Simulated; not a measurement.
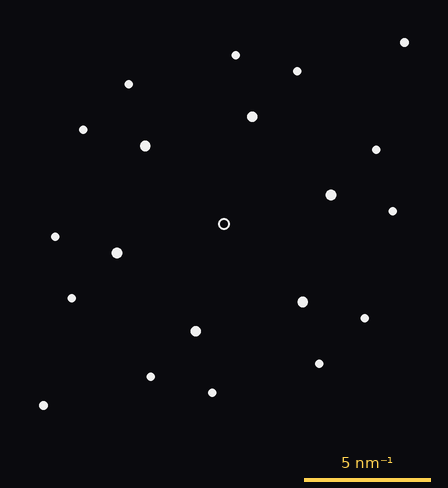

The pattern is a kinematic simulation for 80 kV electrons (no multiple scattering; isotropic B = 0.5 Å²).

It belongs to Se, space group Pm-3n (No. 223), a = 5.560 Å. Structure: the input geometry of an electronic-structure calculation (not necessarily at equilibrium); the starting structure was generated, so it need not be a known form of this composition.

Measure the pattern against the scale bar and name the zone.

Answer. The spots form a hexagonal net with both shortest vectors at d = 3.93 Å, 60.0° apart. They index as -1 0 1 (itself too weak to see) and 0 -1 1 (itself too weak to see), so the zone axis is [111] (or an equivalent direction of <111>).

The run behind this (8 atoms in its input) took 3.7 s (wall time) on 4 threads of Arm Neoverse V2, with a peak memory of 0.65 GiB. The host was shared, and the program was a development build.
